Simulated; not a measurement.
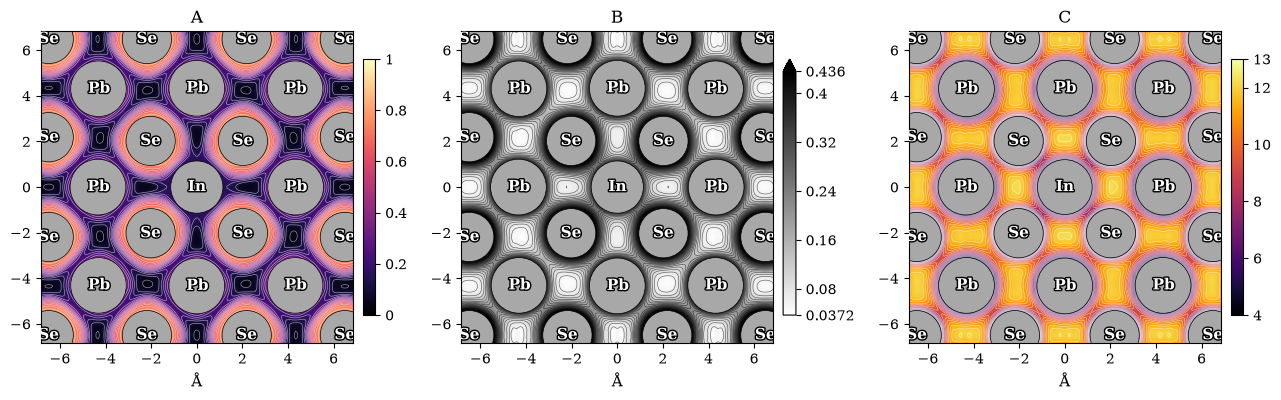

InPb26Se27 (cell charge +1, with a compensating background) (cell with a defect): 3 fields on the (101) plane of the calculation cell, with unlabelled colour scales. Grey discs cover the atomic cores.

Method: DFT, r2SCAN, plane-wave PAW, default files, scalar-relativistic.

> Which field does each panel show? The fields are: electron localisation function, electrostatic potential energy of an electron and valence pseudo-density.

Panel A: electron localisation function. Panel B: valence pseudo-density. Panel C: electrostatic potential energy of an electron (low next to the atoms, rising into the space between them). From the grid: In–Se (2.86 Å): ρ at the midpoint is about 0.28 e/Å³; the ELF is about 0.50 at the midpoint and 0.15 at its lowest between the atoms. Pb–Se (3.04 Å): ρ is about 0.22 e/Å³ halfway; the ELF is about 0.30 at the midpoint.

Time and hardware: the run behind this (54 atoms in its input) needed 3.6 min of wall time on 4 threads of Arm Neoverse V1, with a peak memory of 7.8 GiB. The host was shared, and the program was a development build.
